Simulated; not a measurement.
```xyz
2
Lattice="3.2268 0.0000 0.0000 0.0000 3.2268 0.0000 0.0000 0.0000 3.2268" Properties=species:S:1:pos:R:3 pbc="T T T"
Ti    0.0000    0.0000    0.0000
As    1.6134    1.6134    1.6134
```

Space group Pm-3m; computed pressure about −3 GPa in this cell; computed without spin polarisation.

The calculation used an electronic-structure code, DFT, PBE, PAW with the program's default frozen-core files, scalar-relativistic.

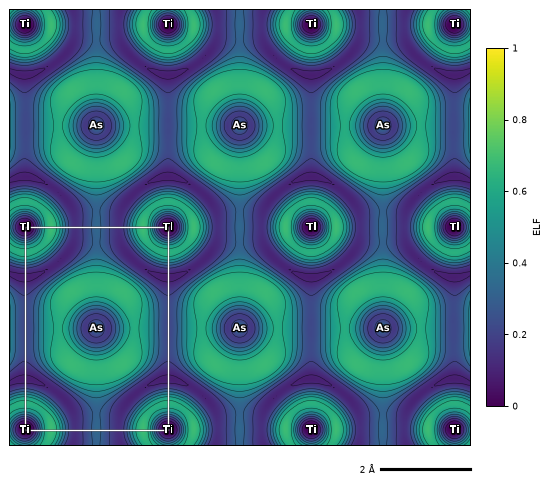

TiAs. ELF on the (110) plane of the conventional cell.

In a PAW calculation such maps are meaningful between the atoms, not at the nuclei.

Q: Interpret the plot.

A: Atoms in the plane: Ti and As.
Ti–As (2.79 Å): the ELF is about 0.40 at the midpoint.
The features right at Ti lie inside the PAW spheres, where the map follows smoothed inner orbitals and isn't to be read closely.

Q: Does the calculation make it a metal, or give it a gap?

A: It has no gap at the Fermi level at this level of theory.

Cost: the run behind this (2 atoms in its input) took 9.3 s of wall time on one thread of Arm Neoverse N1. Launch command: `dft run input.yaml --threads 1 --pin off --max-ram 2048MiB --backend cpu --events-out ev --progress --plain --runs-dir out`. The host was shared, and the program was a development build.
